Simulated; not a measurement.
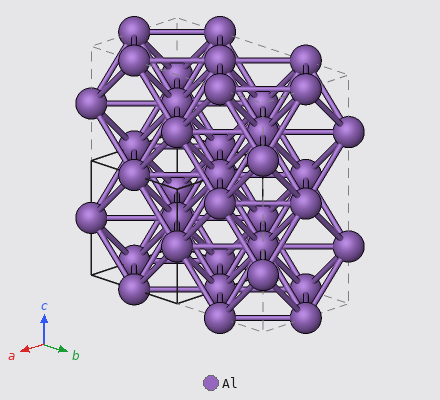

Al (Fm-3m, No. 225): coordinates from a relaxation with the program, DFT PBE, scalar-relativistic, plane waves, PAW; the starting structure was generated, so it need not be a known form of this composition.

```cif
data_structure
_symmetry_space_group_name_H-M 'Fm-3m'
_symmetry_Int_Tables_number 225
_cell_length_a 4.0397
_cell_length_b 4.0397
_cell_length_c 4.0397
_cell_angle_alpha 90.000
_cell_angle_beta 90.000
_cell_angle_gamma 90.000
_cell_volume 65.93
loop_
_atom_site_label
_atom_site_type_symbol
_atom_site_symmetry_multiplicity
_atom_site_Wyckoff_symbol
_atom_site_fract_x
_atom_site_fract_y
_atom_site_fract_z
_atom_site_occupancy
Al1 Al 4 b 0.50000 0.00000 0.00000 1
```

Question: What will a HAADF-like image along [221] show? The image is simulated as a sum over atoms of Z^1.7, blurred by a 0.50 Å probe (no channelling). The probe carries 25 % of its weight in a tail 2.5 times as wide. The speckle of an amorphous layer was added.

Answer: The columns repeat on a centred rectangular net of 0.95 × 2.86 Å (plane group c2mm). All columns are alike (Al). The shortest distance between visible columns is 0.95 Å in projection. Along the beam the structure repeats every 12.12 Å (by the cell; the image doesn't show it).

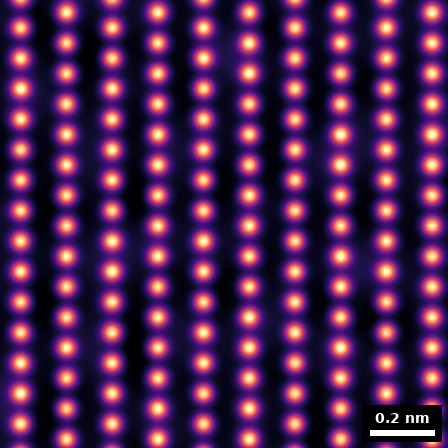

The simulated image.

Cost: the PBE cell relaxation behind this took 79 s on one thread (processor not recorded). The program was a development build.
